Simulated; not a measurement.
AlGaN2: single-point calculation

System: AlGaN2 (R-3m, 4 atoms in the cell).
Method: DFT, r2SCAN, plane waves, PAW, no spin polarisation.

The structure was built on a prototype by a generator; it need not be a known phase. The geometry comes from this level: r2SCAN. It belongs to a series of runs on one base structure; here: drawn settings. Figures and captions count atoms from 1; the log counts them from 0 in places.

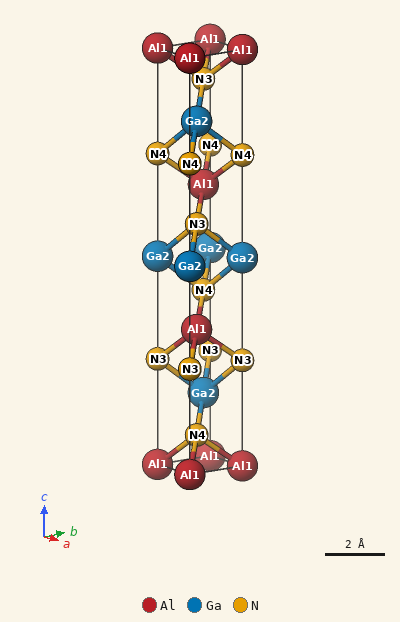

The structure (ball-and-stick view of the cell 3 times as large as that of the calculation, set on its symmetry axes, seen slightly off an axis; atoms are numbered from 1 in the order of the input). Near neighbours in the crystal (not all of them lie inside the picture): Al has 6 N at 2.04 Å; Ga has 6 N at 2.09 Å; N has 3 Al at 2.04 Å and 3 Ga at 2.09 Å.

**Summary**

| quantity | value |
| --- | --- |
| outcome | converged |
| space group (tolerance 0.01 Å) | R-3m (166) |
| electrons treated | 26 |
| free energy | −5103.4739 eV |
| Fermi energy | 12.042 eV |
| gap on the k-point mesh | 3.10 eV |
| hardware | 4 threads of Arm Neoverse V2, 24 GiB of memory available, shared host |
| wall time | 7.1 s (CPU time 26 s) |
| peak memory | 0.44 GiB |

Settings noted for this run: drawn settings.

**Input**
```yaml
crystal:
  lattice:
    - [1.4602772576, 0.8430914677, 4.7706944247]
    - [-1.4602772576, 0.8430914677, 4.7706944247]
    - [0.0, -1.6861829355, 4.7706944247]
  atoms:
    - { symbol: Al, position: [1.0, 0.0, 0.0] }
    - { symbol: Ga, position: [0.5, 0.5, 0.5] }
    - { symbol: "N", position: [0.2534012781, 0.2534012781, 0.2534012781] }
    - { symbol: "N", position: [0.7465987219, 0.7465987219, 0.7465987219] }
kpoints:
  mp_grid: { grid: [6, 6, 6] }
hamiltonian:
  xc: r2scan
scf:
  occupations: { method: fixed }
output:
  optics:
    e_range: [0, 30]
    de: 0.05
    sigma: 0.03
    scissors: 1.5
    scheme: fermi_dirac
    bands: { spectra_wanted_up_to: 30 }
    kdotp_interpolation: "off"
  write_density: true
  write_potential: true
  elf: true
  volumetric_format: npy
```

Launch command:
```bash
dft run input.yaml --threads 4 --pin off --max-ram 3686MiB --backend cpu --events-out ev --progress --plain --runs-dir out
```

**The program's output**
```
basis.fft_grid_basis auto: the FFT boxes are laid along the combinations [[1, -1, 0], [0, 1, 0], [0, -1, 1]] of the cell's own vectors, 2.921, 5.060 and 2.921 Å long. The dense box has 24×40×24 points. Along the cell's own vectors, as sized, it would have 40×40×40, 2.78 times as many. Of the 12 symmetry operations that the crystal satisfies within crystal.symmetry.tolerance (time reversal apart; of a slab, those that keep its plane) the dense box along the cell's own vectors carries 12, and the one as laid loses 8 of those. basis.fft_grid_basis: typed keeps the cell's own vectors: state it where this run's energies or levels are differenced outside the engine with another run's, or held beside a run that keeps those vectors. Those combinations have planes normal to reciprocal vector 3, as the cell's own vectors have. Each planar average written beside output.write_density, output.write_potential has a row for each plane of the box: 24. The volumetric files lie along those combinations, not along the cell's own vectors: a cube or XSF file states them, and fields.json those of NumPy files.
Engine: dft, aarch64-unknown-linux-gnu
Pseudopotentials: kind: paw
Pseudopotential: Al, paw, valence charge 3, recommended cutoff 500 eV (meta_gga), Al.paw
Pseudopotential: Ga, paw, valence charge 13, recommended cutoff 500 eV (meta_gga), Ga.paw
Pseudopotential: N, paw, valence charge 5, recommended cutoff 500 eV (meta_gga), N.paw
Functional definition: r2SCAN
  parameter k0 = 0.174
  parameter k1 = 0.065
  parameter a1 = 4.9479
  exchange = r2scan_x(k0 = k0, k1 = k1, a1 = a1)
  correlation = r2scan_c
Crystal: 4 atoms, lattice volume = 35.241 Å³
Basis set: ecut = 500 eV, 893 PW (Γ), FFT grids on a1−a2, a2, −a2+a3, exchange–correlation on 96×160×96 points (64 copies of the dense FFT grid, shifted against one another)
Bands: 17, of which v1, the nominal top of the filled ones, is band 13 counted from 1 (12 counted from 0)
Symmetry: 12 space group operations
Space group: R-3m (ITA 166), of the structure as read, at distance tolerance 3.3e-5 Å
k-points: 32 of 216
Non-local potential: Al, projectors of the file, l = 0: 2, l = 1: 2, l = 2: 1
Non-local potential: Ga, projectors of the file, l = 0: 2, l = 1: 2, l = 2: 3, l = 3: 1
Non-local potential: N, projectors of the file, l = 0: 2, l = 1: 2, l = 2: 1
PAW form: soft (Blöchl's): semilocal exchange-correlation on the pseudo side does not see the compensation charge
PAW frozen core: Al, regenerated for the run's functional (the file was generated under x = pbe(κ = 0.804, μ = 0.2195149727645171), c = pbe(β = 0.06672455060314922))
PAW frozen core: Ga, regenerated for the run's functional (the file was generated under x = pbe(κ = 0.804, μ = 0.2195149727645171), c = pbe(β = 0.06672455060314922))
PAW frozen core: N, regenerated for the run's functional (the file was generated under x = pbe(κ = 0.804, μ = 0.2195149727645171), c = pbe(β = 0.06672455060314922))
PAW one-centre angular grid: Al, 302 points (default); XC on 160 Gauss nodes
PAW one-centre angular grid: Ga, 590 points (default); XC on 160 Gauss nodes
PAW one-centre angular grid: N, 302 points (default); XC on 160 Gauss nodes
Initial density: superposition of atomic densities (neutral atoms: chi_scale 0, normalization atom), corrected by the library's trained network
Initial wavefunctions: pseudopotential atomic-orbital guess
Functional: x = r2scan, c = r2scan; τ floored in thin density (d = 2e-4 eV/Å³)
SCF iter   1: F=—  HF=-5103.283958 eV  |F-HF|=—  |Δ(HF+E_count)|=         —  Δρ=1.30e-2  dr2=3.04e-2  dr2_τ=2.56e-1  ethr=1.77e-3  ⟨swp⟩=4.9  Hψ=2430  notcnv=0  defer=57
preconditioner: auto → none  [insulator: Δε(μ)=3.042 eV  Ē_g=17.793 eV  n_scr=8 (ndim 8)  ℏωp=31.9 eV  f_vac=0.000  ε∞_Penn≈4.2]
SCF iter   2: F=—  HF=-5103.473779 eV  |F-HF|=—  |Δ(HF+E_count)|=   1.90e-1  Δρ=6.29e-3  dr2=9.06e-3  dr2_τ=1.80e-4  ethr=1.17e-4  ⟨swp⟩=3.0  Hψ=1324  notcnv=0  defer=64
SCF iter   3: F=—  HF=-5103.474152 eV  |F-HF|=—  |Δ(HF+E_count)|=   3.73e-4  Δρ=3.65e-3  dr2=2.22e-3  dr2_τ=1.96e-4  ethr=3.48e-5  ⟨swp⟩=2.2  Hψ=950  notcnv=0  defer=64
SCF iter   4: F=—  HF=-5103.473895 eV  |F-HF|=—  |Δ(HF+E_count)|=   2.57e-4  Δρ=7.38e-4  dr2=1.98e-4  dr2_τ=4.68e-5  ethr=8.55e-6  ⟨swp⟩=3.1  Hψ=1019  notcnv=0  defer=64
SCF iter   5: F=—  HF=-5103.473864 eV  |F-HF|=—  |Δ(HF+E_count)|=   3.03e-5  Δρ=1.04e-4  dr2=6.04e-6  dr2_τ=2.25e-7  ethr=7.62e-7  ⟨swp⟩=2.0  Hψ=744  notcnv=0  defer=60
SCF iter   6: F=—  HF=-5103.473862 eV  |F-HF|=—  |Δ(HF+E_count)|=   2.66e-6  Δρ=4.18e-5  dr2=3.14e-7  dr2_τ=2.46e-8  ethr=2.32e-8  ⟨swp⟩=2.3  Hψ=812  notcnv=0  defer=2
SCF iter   7: F=—  HF=-5103.473861 eV  |F-HF|=—  |Δ(HF+E_count)|=   1.03e-6  Δρ=1.61e-5  dr2=7.96e-8  dr2_τ=5.54e-9  ethr=1.21e-9  ⟨swp⟩=2.0  Hψ=736  notcnv=0
SCF iter   8: F=—  HF=-5103.473861 eV  |F-HF|=—  |Δ(HF+E_count)|=   6.46e-9  Δρ=1.76e-6  dr2=5.07e-10  dr2_τ=1.56e-11  ethr=3.06e-10  ⟨swp⟩=2.0  Hψ=792  notcnv=0
SCF iter   9: F=—  HF=-5103.473861 eV  |F-HF|=—  |Δ(HF+E_count)|=  3.24e-10  Δρ=2.36e-7  dr2=1.57e-11  dr2_τ=3.92e-13  ethr=1.95e-12  ⟨swp⟩=2.0  Hψ=960  notcnv=0
SCF iter  10: F=-5103.473861 eV  HF=-5103.473861 eV  |F-HF|=1.82e-12  |Δ(HF+E_count)|=    0.00e0  Δρ=1.15e-8  dr2=2.56e-14  dr2_τ=2.01e-15  ethr=1.00e-12  ⟨swp⟩=3.3  Hψ=1729  notcnv=0
SCF 1 converged in 10 iterations: F = -5103.473861 eV  dr2 = 2.56e-14
  greatest PAW one-centre occupation: 0.997 electrons in one spin orbital (limit 2), on the Ga atom at site 1 (counted from 0), in its partial waves of l = 2
```

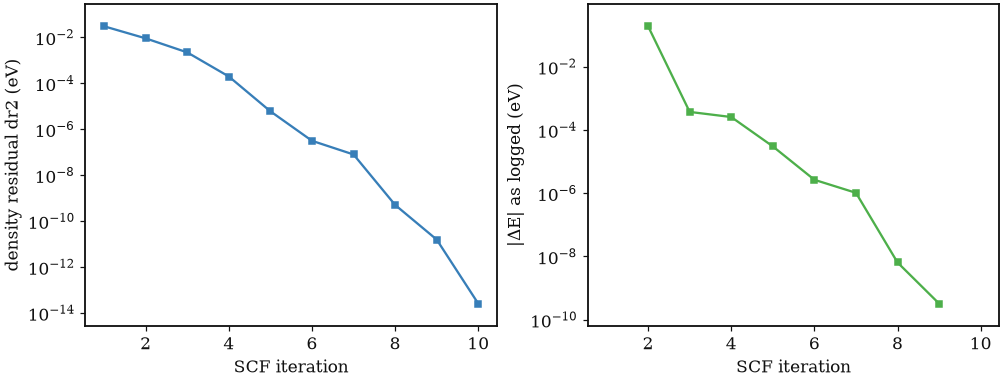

Convergence of the self-consistent field: density residual dr2 and size of the energy change against the SCF iteration. The residual falls at every step.

```
NSCF: frozen V_eff on 32 k-points
NSCF: frozen V_eff on 1 k-points
NSCF: frozen V_eff on 1 k-points
NSCF: frozen V_eff on 1 k-points
SCF converged after 10 iterations
Free energy (F): -5103.473861 eV
Harris-Foulkes:  -5103.473861 eV  (|F-HF|=1.82e-12)
Internal energy: -5103.473861 eV  (E = F + TS)
E sigma→0 (E₀):  -5103.473861 eV
Fermi energy:    12.042309 eV
--- Per-component energies (eV) ---
  E_band       = 67.103124
  E_kinetic    = 412.538301
  E_local      = -2221.028709  (includes V_loc(G=0)·N_el)
  E_nonlocal   = 533.124395
  E_hartree    = 1038.116447
  E_xc         = -221.716651
  E_vxc        = -264.178524  (∫ρ·V_xc dr)
  E_paw        = -2743.974201  (= ΣΔE_a)
  E_vpaw       = -483.602635  (= ΣTr[D̂ρ^β])
  E_aug_tail   = 0.000012  (compensation charges beyond the density's cutoff)
  E_vtau       = 14.017392  (kinetic-family band-sum trace: ∫τ·v_τ [+ j·A + Jᵃ·Aᵃ] dr)
  E_ewald      = -1899.761148
  E_core_change = -0.772307  (= ΣΔE_core)
  E_smearing   = -0.000000  (= −TS)
  E_closure    = -0.000000  (closes the sum)
  Σ components = -5103.473861   (vs F -5103.473861, Δ=0.00e0)
--- Band table (eV; the first three rows and the last of 32) ---
  k-point 0: bands = ["-6.1172", "-2.9395", "-2.4182", "-2.3746", "-2.3746", "-2.1686", "-2.1686", "3.7140", "11.4464", "11.4464", "11.8749", "11.8892", "11.8892", "16.5779", "18.2954", "22.9714", "22.9714"]
  k-point 1: bands = ["-5.6134", "-3.2657", "-2.3714", "-2.3157", "-2.2863", "-2.1767", "-1.6649", "4.2752", "9.2573", "9.9756", "11.0214", "11.4542", "11.7286", "17.9941", "19.6704", "21.3054", "23.8889"]
  k-point 2: bands = ["-4.4246", "-3.3213", "-2.3957", "-2.2776", "-2.2015", "-2.1082", "-0.8932", "5.7020", "6.3255", "7.1962", "10.2982", "10.6476", "10.6913", "17.8239", "19.6441", "21.8592", "22.7635"]
  k-point 31: bands = ["-4.9263", "-4.8909", "-2.3731", "-2.3731", "-2.3563", "-2.1675", "-2.1675", "7.3773", "7.5764", "11.2479", "11.2479", "12.0423", "12.0423", "18.6337", "18.8371", "22.8971", "24.1627"]
```

**File rho_z.tsv**
```
# z_ang	rho[e/angstrom^3]
# format = dft-planar-average/11
# lattice	1.460277258	0.843091468	4.770694425
# lattice	-1.460277258	0.843091468	4.770694425
# lattice	0.000000000	-1.686182936	4.770694425
# sites	4
# site	13	1.460277258	0.843091468	4.770694425
# site	31	0.000000000	-0.000000000	7.156041637
# site	7	0.000000000	-0.000000000	3.626700194
# site	7	0.000000000	-0.000000000	10.685383080
0.000000	3.832719e-1
0.210830	3.937701e-1
0.421660	4.225774e-1
0.632489	4.622344e-1
0.843319	5.037951e-1
1.054149	5.427014e-1
1.264979	5.831796e-1
1.475808	6.409274e-1
1.686638	7.456435e-1
1.897468	9.315134e-1
2.108298	1.196776e0
2.319128	1.455570e0
2.529957	1.566219e0
2.740787	1.455570e0
2.951617	1.196776e0
3.162447	9.315134e-1
3.373277	7.456435e-1
3.584106	6.409274e-1
3.794936	5.831796e-1
4.005766	5.427014e-1
4.216596	5.037951e-1
4.427425	4.622344e-1
4.638255	4.225774e-1
4.849085	3.937701e-1
```

**File v_z.tsv**
```
# z_ang	v_es[eV]	v_tot[eV]
# format = dft-planar-average/11
# xc	r2scan
# density_cutoff_ev	2000
# datasets	Al=:simpson_from_first_knot:soft:shift=0	Ga=:simpson_from_first_knot:soft:shift=0	N=:simpson_from_first_knot:soft:shift=0
# lattice	1.460277258	0.843091468	4.770694425
# lattice	-1.460277258	0.843091468	4.770694425
# lattice	0.000000000	-1.686182936	4.770694425
# sites	4
# site	13	1.460277258	0.843091468	4.770694425
# site	31	0.000000000	-0.000000000	7.156041637
# site	7	0.000000000	-0.000000000	3.626700194
# site	7	0.000000000	-0.000000000	10.685383080
0.000000	8.309568e0	-4.048450e0
0.210830	7.971846e0	-4.370686e0
0.421660	7.076010e0	-5.263374e0
0.632489	5.886709e0	-6.418468e0
0.843319	4.666389e0	-7.537380e0
1.054149	3.699402e0	-8.487913e0
1.264979	3.239575e0	-9.047875e0
1.475808	3.370502e0	-9.077687e0
1.686638	3.999622e0	-8.716520e0
1.897468	4.916552e0	-8.080514e0
2.108298	5.896557e0	-7.238752e0
2.319128	6.667803e0	-6.512356e0
2.529957	6.958222e0	-6.240529e0
2.740787	6.667803e0	-6.512356e0
2.951617	5.896557e0	-7.238752e0
3.162447	4.916552e0	-8.080514e0
3.373277	3.999622e0	-8.716520e0
3.584106	3.370502e0	-9.077687e0
3.794936	3.239575e0	-9.047875e0
4.005766	3.699402e0	-8.487913e0
4.216596	4.666389e0	-7.537380e0
4.427425	5.886709e0	-6.418468e0
4.638255	7.076010e0	-5.263374e0
4.849085	7.971846e0	-4.370686e0
```

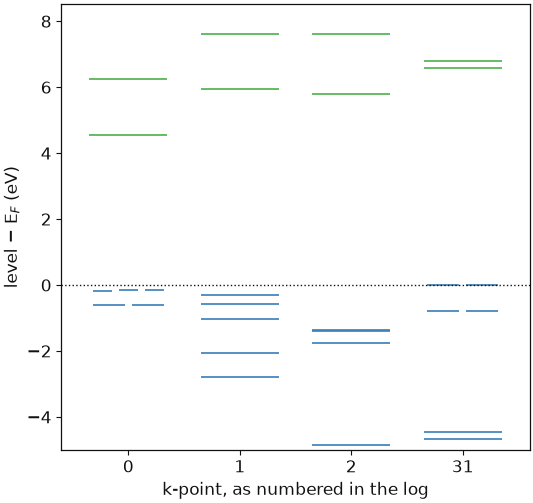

Kohn–Sham levels near the Fermi level (dotted) at the few k-points that the log prints; levels within 0.02 eV of each other stand side by side. Among these points the highest filled and lowest empty levels are 4.54 eV apart; the gap on the full mesh, 3.10 eV, has an edge at a point that isn't printed.
